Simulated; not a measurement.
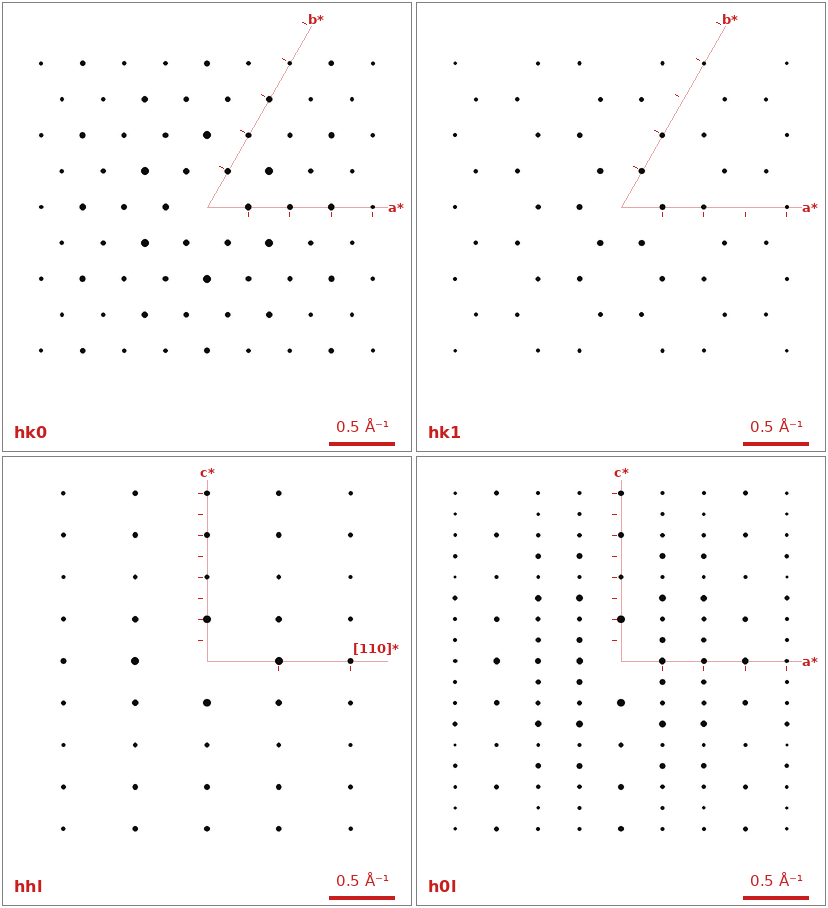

Four undistorted layers of reciprocal space, calculated for a single crystal (X-rays, kinematic |F|², B = 0.5 Å²). Tick marks count the reciprocal lattice steps of the conventional cell along each axis.

The compound is CuS. Structure: the end point of a relaxation with DFT, PAW plane waves, pbesol; the starting structure was generated, so it need not be a known form of this composition.

What cell do the layers give?

Answer. a* = 0.324, b* = 0.324, c* = 0.164 Å⁻¹, γ* = 60°; the cell is hexagonal with a = 3.57 Å, c = 6.11 Å (hexagonal axes).

Which reflection conditions do the layers show?

Answer. Reflections are present only under these conditions. hkl: no condition; hk0: no condition; h0l: no condition; hhl: l = 2n; 00l: l = 2n. The lattice is primitive (P). Further gaps, such as 0 3 1, 3 0 1, 3 0 3, come from atoms on special positions, not from the group's general conditions.

Which space groups fit?

Answer. The intensities have Laue symmetry 6/mmm (the hk0 layer shows 6mm, hk1 shows 6mm). With these conditions the candidates are P6_3mc (No. 186), P-62c (No. 190), P6_3/mmc (No. 194). Diffraction geometry alone does not choose among them; the structure has P6_3mc.

Cost: the run behind this (4 atoms in its input) took 2.2 min on 2 threads of Arm Neoverse N1, with a peak memory of 0.41 GiB. The command was `dft run input.yaml --threads 2 --pin off --max-ram 2560MiB --backend cpu --events-out ev --progress --plain --runs-dir out`. The host was shared, so the time is rough. The program was a development build.
